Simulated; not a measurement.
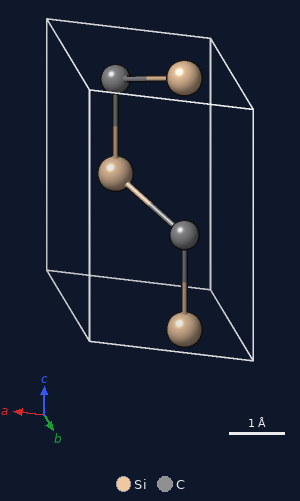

Normal modes of crystalline SiC (a generated structure), space group P6₃mc (No. 186), at the zone centre. Style: ball-and-stick. Shown: the cell of the calculation, from a free direction.

The calculation used an electronic-structure code, DFT PBE, scalar-relativistic, plane waves, PAW. Set-up: plane-wave cutoff 420 eV; k-point mesh 12 × 12 × 6; occupations fixed; no spin polarisation.

Frequencies are those without the non-analytic (LO–TO) term.

**Which optical modes does it have, at what frequencies, and is it stable there?**

The calculation's cell holds 4 atoms, so there are 9 optical modes, in 6 levels. The optical modes span 2E₂ + 2B₁ + A₁ + E₁. No level is unstable.

```tsv
level	symmetry	frequency (cm⁻¹)	activity
1	E₂	257	Raman-active
2	B₁	584	silent
3	E₂	743	Raman-active
4	A₁	749	infrared- and Raman-active
5	E₁	778	infrared- and Raman-active
6	B₁	815	silent
```

The displacement patterns (one member of each degenerate set):

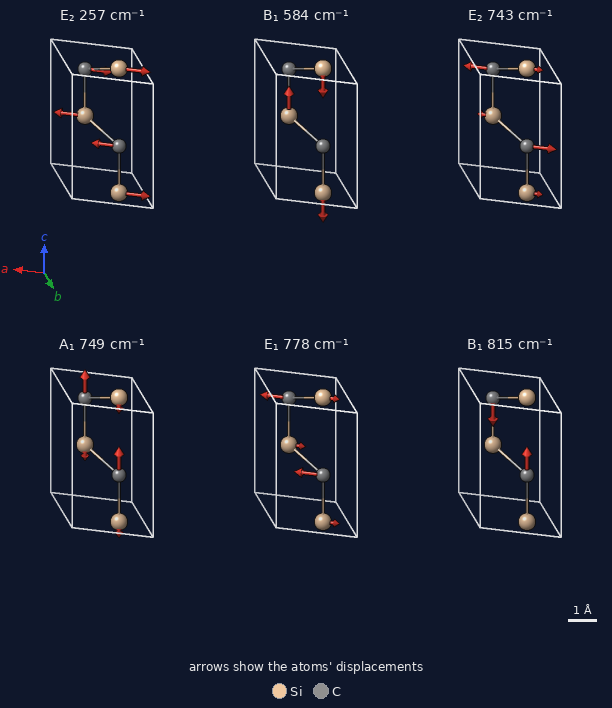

Time and hardware: the PBE phonon run behind this took 8.5 min of wall time on one thread of AMD EPYC 7R43 (Zen 3), with a peak memory of 1 GiB. The host was shared, so the time is rough. The program was a development build.
